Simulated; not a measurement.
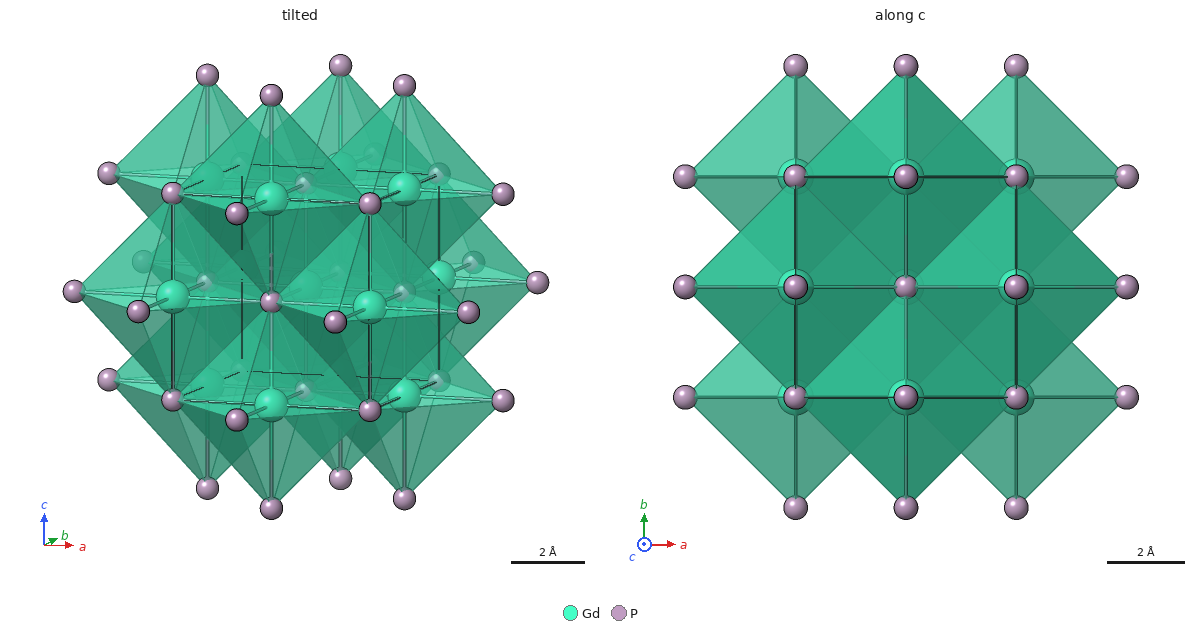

Shown here is a polyhedral view of the crystal, taken slightly off an axis and along the c axis. The lines enclose the conventional unit cell; boundary atoms appear with their images. Some neighbours outside the box are added.

GdP, rock salt (NaCl type), space group Fm-3m (No. 225), a = 5.733 Å, b = 5.733 Å, c = 5.733 Å, α = 90.00°, β = 90.00°, γ = 90.00°. The cell started as a structure type filled with these elements by a generator (whether the compound takes this form wasn't checked). Earlier steps of the study, as a rule a relaxation of our own, may have changed the cell and positions, so they can lie some per cent off the listed ones. The program was used for an electronic-structure calculation on it.

This one geometry was computed with an electronic-structure code (DFT, plane waves, PAW) at five levels of theory: PBE, PBE with spin-orbit coupling, r2SCAN, PBEsol and LDA.

> Which level gives the highest pressure at this volume, and what does that say about its equilibrium volume?

Highest: PBE (0.0 GPa) and r2SCAN (0.4 GPa), which points to the largest equilibrium volume. Lowest, with the smallest volume: LDA (-5.5 GPa). Levels within 0.5 GPa of each other can't be told apart.

> How does the band gap change with the level of theory?

All levels give a metal.

> Collect the results in a table.

| level | cutoff (eV) | k-mesh of the run's cell | gap (eV) | pressure (GPa) | absolute moment (μB/atom) |
| --- | --- | --- | --- | --- | --- |
| PBE | 420 | 10×10×10 | metal | 0.0 | 3.57 |
| PBE with spin-orbit coupling | 420 | 10×10×10 | metal | -0.2 | 3.55 |
| r2SCAN | 500 | 10×10×10 | metal | 0.4 | 3.62 |
| PBEsol | 420 | 10×10×10 | metal | -3.3 | 3.57 |
| LDA | 420 | 10×10×10 | metal | -5.5 | 3.55 |

Gaps are taken on the k-mesh or band path of each run.

Wall times with 2 atoms in the input: PBEsol single point, 2 s; LDA single point, 2.1 s; PBE single point, 3 s; r2SCAN single point, 7.6 s; PBE single point with spin-orbit coupling, 39 s. They ran on 2 threads of Intel Xeon Platinum 8488C (Sapphire Rapids). Launch command: `dft run input.yaml --threads 2 --pin off --max-ram 2662MiB --backend cpu --events-out ev --progress --plain --runs-dir out`. This isn't a like-for-like benchmark. The hosts were shared, so the times are rough. The program was a development build.
